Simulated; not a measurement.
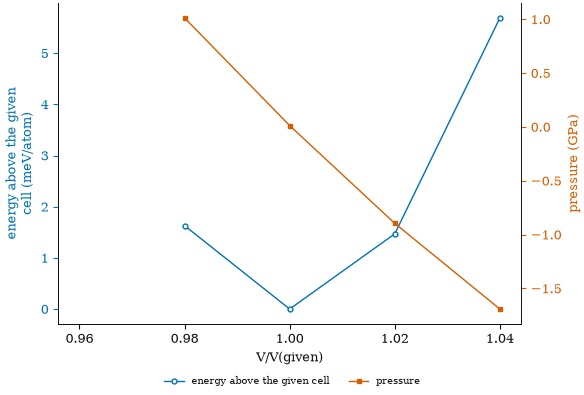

The picture above shows the energy above the given cell and pressure against V/V(given) for TlBiS₂, space group R-3m (No. 166) (cell built by us, not taken from a database).

Cell as given: a = 7.613 Å, b = 7.613 Å, c = 7.613 Å, α = 31.12°, β = 31.12°, γ = 31.12°; 4 atoms.

How it was computed, with an electronic-structure code: plane-wave density functional theory, PAW datasets, Gaussian smearing 0.05 eV: equation of state, the given cell scaled in volume with shape and atoms relaxed at each volume; third-order Birch-Murnaghan fit. Level: PBEsol, no spin polarisation.

```json
{"setting": "PAW set", "value": "soft_2"}
{"setting": "wave cutoff", "value": "420 eV"}
{"setting": "k mesh", "value": "10×10×10"}
```

V(given) is 26.14 Å³/atom.

The point at V/V(given) 0.96 is left out of the plot. What does the calculation give there?

```csv
V/V(given),energy above the given cell (meV/atom),pressure (GPa)
0.96,6.71,2.128
```

Wall times with 4 atoms in the input, where recorded: PBEsol fixed-volume relaxation (4 runs), 27 to 28 s each; PBEsol single point, 33 s. They ran on 4 threads (processor not recorded). The times give a sense of scale, and aren't a controlled comparison. The program was a development build.
